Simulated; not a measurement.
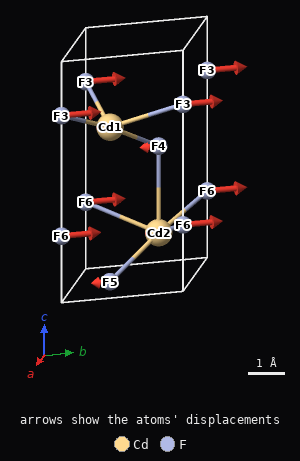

One vibrational mode of crystalline CdF₂ (a generated structure) at the zone centre. The red arrows give the relative displacements of the atoms. The picture is a ball-and-stick view of the cell of the calculation, seen slightly off an axis.

These are results of DFT PBE+D3(BJ), scalar-relativistic, plane waves, PAW, not measurements.

The input:
```yaml
crystal:
  lattice:
    - [3.6622279923, 0.0, 0.0]
    - [-1.8311139961, 3.1715824758, 0.0]
    - [0.0, 0.0, 7.1240313195]
  atoms:
    - { symbol: Cd, position: [0.6666666667, 0.3333333333, 0.6653378722] }
    - { symbol: Cd, position: [0.3333333333, 0.6666666667, 0.1653378722] }
    - { symbol: F, position: [0.0, 0.0, 0.7760958285] }
    - { symbol: F, position: [0.3333333333, 0.6666666667, 0.5247952795] }
    - { symbol: F, position: [0.6666666667, 0.3333333333, 0.0247952795] }
    - { symbol: F, position: [0.0, 0.0, 0.2760958285] }
basis:
  ecutwfc: 420
kpoints:
  mp_grid: { grid: [6, 6, 4] }
hamiltonian:
  xc: pbe
  dispersion: d3bj
scf:
  occupations: { method: fixed }
output:
  eigenvalues: true
phonons:
  method: dfpt
  dielectric: true
  rigid_motions: translations
  eigenvectors: true
  qmesh: [2, 2, 1]
  temperatures: { t_max: 1000, t_step: 100 }
  qpath:
    path:
      - [[0.0, 0.0, 0.0], [0.5, 0.0, 0.0], [0.33333333, 0.33333333, 0.0], [0.0, 0.0, 0.0], [0.0, 0.0, 0.5], [0.5, 0.0, 0.5], [0.33333333, 0.33333333, 0.5], [0.0, 0.0, 0.5]]
      - [[0.5, 0.0, 0.5], [0.5, 0.0, 0.0]]
      - [[0.33333333, 0.33333333, 0.5], [0.33333333, 0.33333333, 0.0]]
    npoints: 8
```

Launched with:
```bash
dft run input.yaml --threads 1 --pin off --max-ram 2560MiB --backend cpu --events-out ev --progress --plain --runs-dir out
```

Frequencies are those without the non-analytic (LO–TO) term.

**What mode is this, and where does it lie in the spectrum?**

This is the E₁ mode (doubly degenerate; one member of the set is drawn) at 8.79 THz, optical level 8 of 10, counted from below, infrared- and Raman-active by symmetry. The F (2a) sublattice moves against the F (2b) and Cd sublattices, along b; it stretches short Cd–F bonds (2.26 Å); the kinetic energy is shared as F 95 %, Cd 5 %. Its infrared intensity is 5.2 (D/Å)²/amu for the set.

The PBE+D3(BJ) phonon run behind this took 5.6 min on one thread of Intel Xeon at 2.7 GHz, with a peak memory of 0.99 GiB. The host was shared, so the time is rough. The program was a development build.
